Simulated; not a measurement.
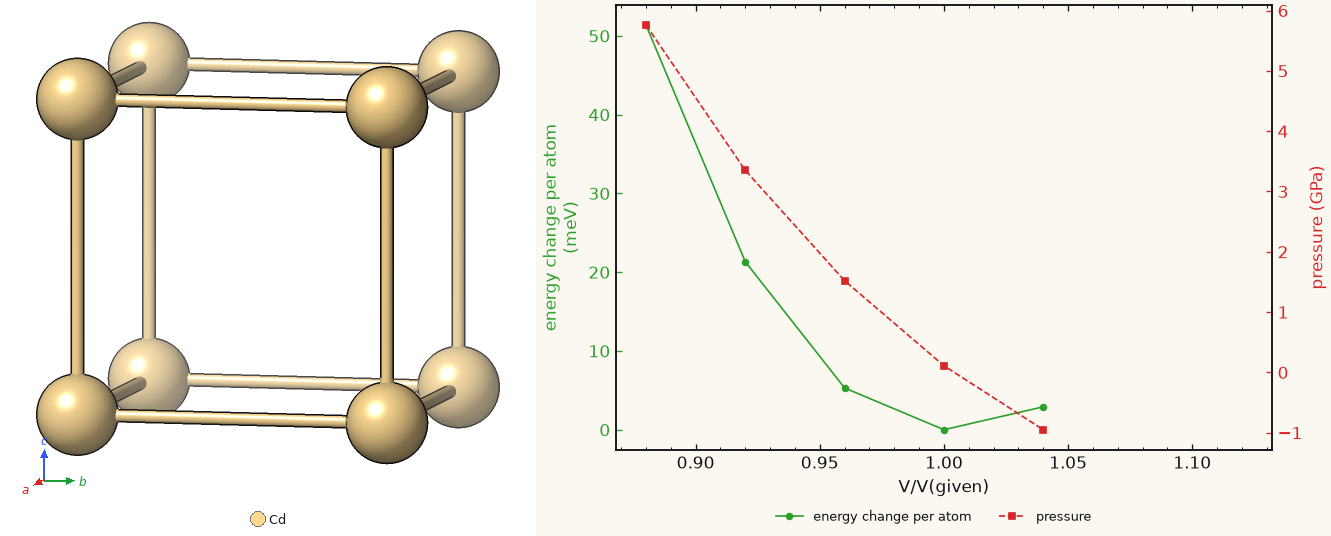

The picture above shows the energy change per atom and pressure against V/V(given) for Cd, space group Pm-3m (No. 221). The conventional cell is drawn beside the plot.

Starting cell:
```
Cd
1.0
     2.99439    0.00000    0.00000
     0.00000    2.99439    0.00000
     0.00000    0.00000    2.99439
Cd
1
Cartesian
  0.0000 0.0000 0.0000
```

Method: plane-wave DFT, scalar-relativistic PAW made under PBE with cores redone for the functional, no dispersion; the given relaxed cell is scaled uniformly, energy at zero smearing counts from the unscaled cell, pressure at the given Fermi-Dirac smearing is positive in compression. Level: PBE, no spin polarisation.

wave cutoff 420 eV; smearing width 0.1 eV; k mesh 17×17×17.

V(given) is 26.85 Å³/atom.

The points at V/V(given) 1.08 and 1.12 are left out of the plot. What values does the calculation give there?

| V/V(given) | energy change per atom (meV) | pressure (GPa) |
| --- | --- | --- |
| 1.08 | 12.10 | −1.76 |
| 1.12 | 26.03 | −2.36 |

Timing: 7 timed runs behind this (PBE equation of state) needed 3.7 to 5.7 s of wall time each (median 4.3 s), on one thread (processor not recorded). The program was a development build.
